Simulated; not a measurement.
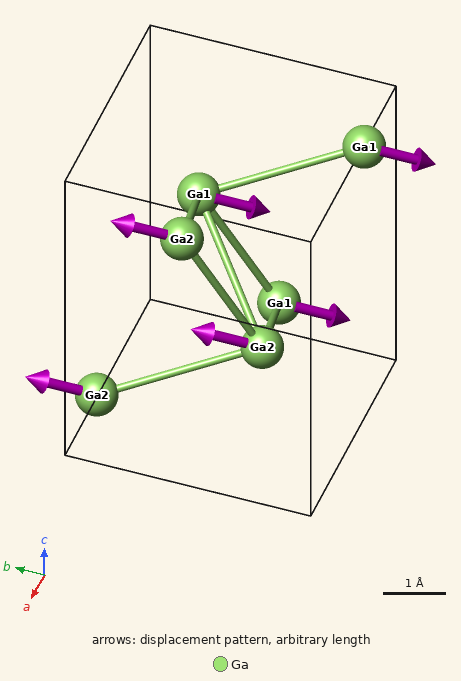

Phonons of crystalline Ga (a generated structure), space group C2/c (No. 15), at the zone centre. The optical levels lie at 31, 49, 156 cm⁻¹. One mode is drawn. Displacements are drawn as purple arrows; their common scale and sign are arbitrary. The picture is a ball-and-stick view of the conventional cell (2 times the calculation's cell), seen from a free direction. Lengths and directions refer to the drawn axes.

All numbers below come from DFT PBE, scalar-relativistic, plane waves, PAW. (plane-wave cutoff 420 eV; k-point mesh 20 × 20 × 12; occupations fermi dirac; smearing width 0.15 eV; no spin polarisation)

The frequencies depend somewhat on the k-mesh and the smearing.

> Which of these frequencies is the drawn mode's?

The level at 49 cm⁻¹. This is the A_g mode, optical level 2 of 3, counted from below, Raman-active by symmetry. All motion is along b; atoms of one kind move against one another, with no net shift of their sublattice.

The PBE phonon run behind this needed 7.8 min on one thread of Arm Neoverse V1, with a peak memory of 2 GiB. Command: `dft run input.yaml --threads 1 --pin off --max-ram 2560MiB --backend cpu --events-out ev --progress --plain --runs-dir out`. The host was shared, so the time is rough. The program was a development build.
